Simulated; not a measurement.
The input:

```
crystal:
  lattice:
    - [-2.7753294278, 2.7753294278, 2.7753294278]
    - [2.7753294278, -2.7753294278, 2.7753294278]
    - [2.7753294278, 2.7753294278, -2.7753294278]
  atoms:
    - { symbol: Nb, position: [0.5, 0.5, 0.5] }
    - { symbol: Nb, position: [0.0, 0.0, 0.5] }
    - { symbol: Nb, position: [0.5, 0.0, 0.0] }
    - { symbol: Nb, position: [0.0, 0.5, 0.0] }
    - { symbol: C, position: [0.5, 0.5, 0.0] }
    - { symbol: C, position: [0.5, 0.0, 0.5] }
    - { symbol: C, position: [0.0, 0.5, 0.5] }
basis:
  ecutwfc: 420
kpoints:
  mp_grid: { grid: [10, 10, 10] }
  band_path:
    path:
      - [[0.0, 0.0, 0.0], [0.5, -0.5, 0.5], [0.0, 0.0, 0.5], [0.0, 0.0, 0.0], [0.25, 0.25, 0.25], [0.5, -0.5, 0.5]]
      - [[0.25, 0.25, 0.25], [0.0, 0.0, 0.5]]
    npoints: 14
hamiltonian:
  xc: pbe
scf:
  occupations: { method: gaussian, width: 0.1 }
  n_extra_bands: 17
output:
  forces: true
  stress: true
  eigenvalues: true
  populations: true
  dos: { projected: true, de: 0.02, nscf_kmesh: { grid: [12, 12, 12] } }
  bader: true
  write_density: true
  write_potential: true
  elf: true
  volumetric_format: npy
```

Run as:
```bash
dft run input.yaml --threads 1 --pin off --max-ram 2560MiB --backend cpu --events-out ev --progress --plain --runs-dir out
```

What will the band structure and density of states look like? The path is Γ–H–N–Γ–P–H|P–N.

A metal: 4 bands cross the Fermi level along this path. Bands cross the Fermi level on every line of the path. At N the nearest levels lie 0.90 eV below and 0.16 eV above the Fermi level. The density of states at the Fermi level is about 3.3 per eV and cell (mean within 0.25 eV), or 0.48 per atom.

The structure is an invented one, so it need not be a known or stable phase.

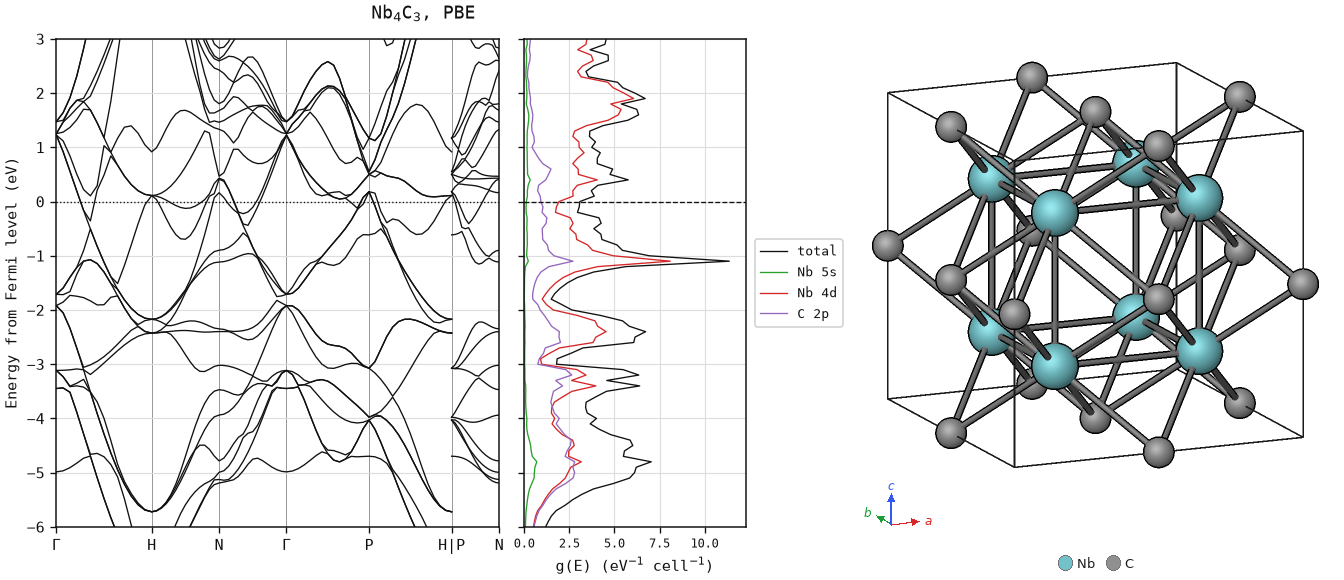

Band structure and density of states, beside the structure. Energies are counted from the Fermi level. The partial curves are projected on Löwdin-orthogonalised atomic shells.

Run time: the PBE single point behind this (7 atoms in its input) took 84 s (wall time) on one thread of AMD EPYC 7R43 (Zen 3), with a peak memory of 0.55 GiB. The host was shared, so the time is rough. The program was a development build.
